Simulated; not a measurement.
Cs2H6Pt

Input

```
crystal:
  lattice:
    - [3.4128586277, 0.0, 0.0]
    - [0.0, 2.3452299708, 9.4807514296]
    - [0.0, -2.3452299708, 9.4807514296]
  atoms:
    - { symbol: Cs, position: [0.0, 0.9628572893, 0.9628572893] }
    - { symbol: Cs, position: [0.0, 0.6554953946, 0.6554953946] }
    - { symbol: H, position: [0.0, 0.253509493, 0.253509493] }
    - { symbol: H, position: [0.0, 0.3399599024, 0.3399599024] }
    - { symbol: H, position: [0.5, 0.52615534, 0.52615534] }
    - { symbol: H, position: [0.5, 0.1944275738, 0.1944275738] }
    - { symbol: H, position: [0.5, 0.8452200399, 0.8452200399] }
    - { symbol: H, position: [0.5, 0.8049605594, 0.8049605594] }
    - { symbol: Pt, position: [0.5, 0.2794134075, 0.2794134075] }
kpoints:
  mp_grid: { grid: [8, 6, 6] }
  band_path:
    path:
      - [0.0, 0.0, 0.0]
      - [0.0, 0.5, 0.5]
      - [0.0, 0.7347023275, 0.2652976725]
      - [0.0, 0.2652976725, -0.2652976725]
      - [0.5, 0.0, 0.0]
      - [0.5, 0.2652976725, -0.2652976725]
      - [0.5, 0.7347023275, 0.2652976725]
      - [0.5, 0.5, 0.5]
      - [0.0, 0.5, 0.0]
    npoints: 1
hamiltonian:
  xc: r2scan
  dispersion: rvv10
scf:
  occupations: { method: fermi_dirac, width: 0.03 }
  n_extra_bands: 6
output:
  forces: true
  stress: true
  eigenvalues: true
  write_density: true
  write_potential: true
  elf: true
  volumetric_format: npy
```

Command:

```sh
dft run input.yaml --threads 4 --pin off --max-ram 4608MiB --backend cpu --events-out ev --progress --plain --runs-dir out
```

Below, planes, directions and counts refer to the conventional cell (a = 3.41 Å, b = 4.69 Å, c = 18.96 Å, α = 90.00°, β = 90.00°, γ = 90.00°).

Space group Amm2; a cell that goes back to a database of computed crystals (as listed there, or changed since), not necessarily the ambient phase; started from the Yb2Ge6Pd-38 prototype, which need not be the ambient phase.

All numbers below come from DFT, r2SCAN+rVV10, plane waves, PAW.

Question: What can the converged valence pseudo-density and electron localisation function tell about the bonding?

Answer: H–H (0.76 Å): the density is about 1.7 e/Å³ at the midpoint; the ELF is about 1 at the midpoint.
Pt–H (1.61 Å): ρ is about 2.2 e/Å³ halfway; the ELF climbs to about 1 towards the hydrogen.
Cs–H (2.99 Å): ρ is about 0.13 e/Å³ halfway; the ELF climbs to about 1 towards the hydrogen.
Cs–H (3.14 Å): ρ is about 0.1 e/Å³ halfway; the ELF climbs to about 1 towards the hydrogen.

Question: Metal or insulator at this level of theory?

Answer: It is gapped, with a Kohn–Sham gap of 1.4 eV at the computed k-points, an upper bound to the gap of this method.

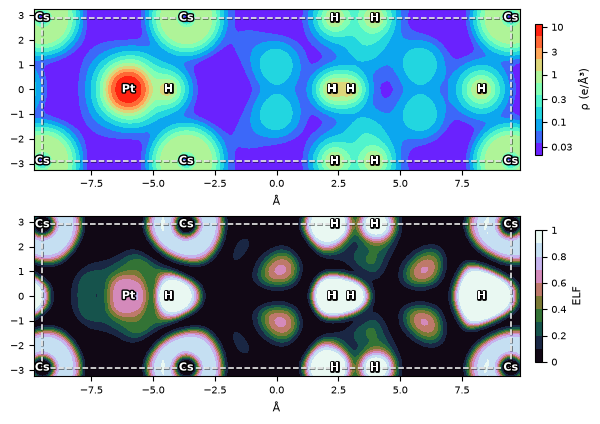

Computed valence pseudo-density and electron localisation function on the (110) plane of the conventional cell, in this order. 

Run time: the r2SCAN+rVV10 single point behind this (9 atoms in its input) needed 21 s (wall time) on 4 threads of Intel Xeon Platinum 8488C (Sapphire Rapids), with a peak memory of 1 GiB. The host was shared with other jobs. The program was a development build.
